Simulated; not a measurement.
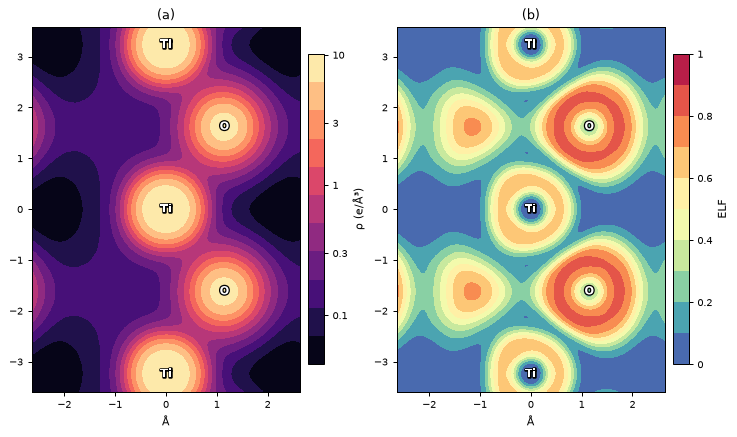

The picture shows: TiO. (a) valence charge density (pseudo); (b) ELF on the (101) plane of the conventional cell.

Space group F-43m; started from the zinc blende prototype, which need not be the ambient phase; the program warned that a starting moment wasn't kept; spin-polarised, but the moments vanished.

Computed with DFT PBEsol, scalar-relativistic, plane waves, PAW.

In a PAW calculation such maps are meaningful between the atoms, not at the nuclei.

```
CELL_PARAMETERS angstrom
4.57954 0.00000 0.00000
0.00000 0.00000 -4.57954
0.00000 4.57954 0.00000
ATOMIC_POSITIONS crystal
Ti 0.50000 0.50000 0.00000
Ti 0.00000 0.50000 0.50000
Ti 0.00000 0.00000 0.00000
Ti 0.50000 0.00000 0.50000
O 0.25000 0.75000 0.25000
O 0.75000 0.75000 0.75000
O 0.75000 0.25000 0.25000
O 0.25000 0.25000 0.75000
```

**What does the map show?**

- The plane passes through Ti and O nuclei.
- Ti–O (1.98 Å): ρ at the midpoint is about 0.65 e/Å³; the ELF peaks at about 0.80 in the valence shell of O, 0.6 Å from its nucleus, and is about 0.20 at the midpoint: no shared electron pair shows on this line.
- Between the atoms the lowest density in this plane is 0.04 e/Å³.
- The ELF has a maximum of about 0.70 in the space between the atoms, 2.0 Å from four Ti atoms, on no atom or two-centre bond.
- The features right at Ti lie inside the PAW spheres, where the map follows smoothed inner orbitals and isn't to be read closely.

**Metal or insulator at this level of theory?**

It has no gap at the Fermi level in this calculation; for some compounds with open d or f shells that is a failure of the functional, or of the magnetic order tried, and not a property.

Run time: a run of the PBEsol cell relaxation behind this (2 atoms in its input) needed 57 s of wall time on one thread of Intel Xeon Platinum 8259CL (Skylake/Cascade Lake), with a peak memory of 0.48 GiB. Command: `dft run input.yaml --threads 1 --pin off --max-ram 2560MiB --backend cpu --events-out ev --progress --plain --runs-dir out`. The host was shared, so the time is rough. The program was a development build.
